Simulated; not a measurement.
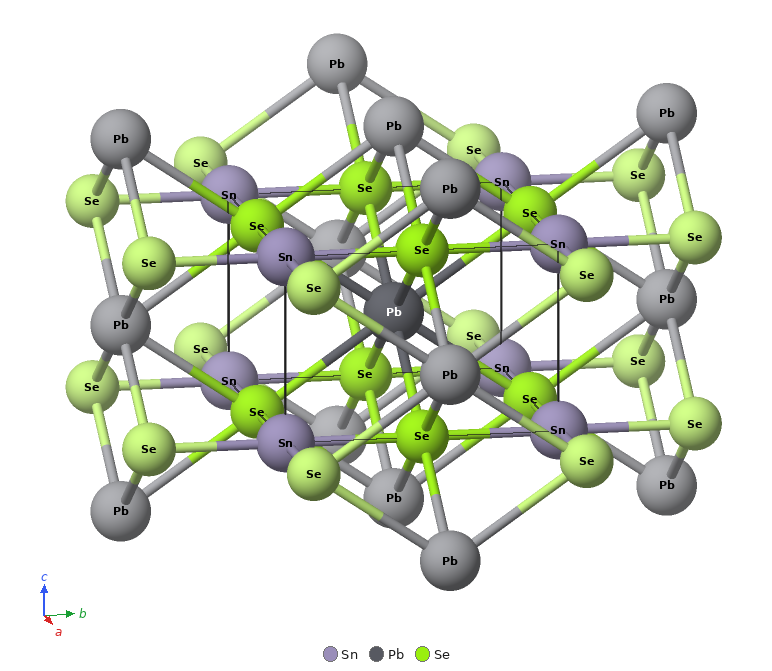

This ball-and-stick model is shown slightly off an axis. Atoms at the boundary of the conventional unit cell (the box) are drawn once for each face, edge or corner they touch. Atoms of adjacent cells appear where they bond to atoms in the box, in fainter colours. Cell: a = 5.52 Å, b = 5.52 Å, c = 3.78 Å, α = 90.00°, β = 90.00°, γ = 90.00°.

The cell started as a structure type filled with these elements by a generator (whether the compound takes this form wasn't checked). Earlier steps of the study may have refined or changed the cell and positions. It went into a calculation with the program.

Q: Caption:

A: The structure is one of SnPbSe2. Symmetry: P4/mmm (No. 123), primitive tetragonal lattice. In the cell are 1 Sn, 1 Pb, 2 Se, which makes 1 formula unit. Sn is coordinated by four Se in a square planar arrangement at about 2.8 Å. Pb is surrounded by eight Se in a cubic arrangement at about 3.3 Å. Se is linked to four Pb and two Sn in a distorted octahedral arrangement (about 3.3 Å to Pb, 2.8 Å to Sn). The bonds build a three-dimensional framework.

Theory: DFT PBE, scalar-relativistic, plane waves, PAW. Numerical settings: a kinetic-energy cutoff of 420 eV, Brillouin-zone sampling on an 8×8×12 mesh, Gaussian smearing of 0.1 eV, no spin polarisation.

Q: What is the electronic character?

A: No gap: in this calculation bands cross the Fermi level.

Q: What net charge does each kind of atom have (Bader)?

A: Sn +0.72 e; Pb +0.91 e; Se -0.82 e.

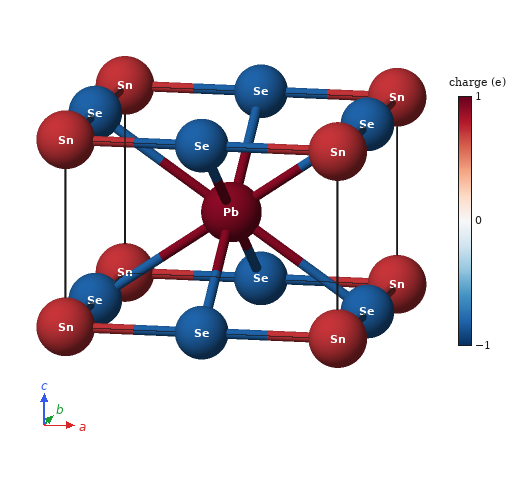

The atoms coloured by those charges. The run's cell of 4 atoms is drawn.

Q: Does the calculation find this structure at rest?

A: Yes. All forces vanish to within 0.01 eV/Å. The pressure is 0.0 GPa, close to zero.

The PBE single point behind this (4 atoms in its input) needed 82 s (wall time) on one thread of Arm Neoverse V2, with a peak memory of 0.76 GiB. The command was `dft run input.yaml --threads 1 --pin off --max-ram 2048MiB --backend cpu --events-out ev --progress --plain --runs-dir out`. The host was shared, so the time is rough. The program was a development build.
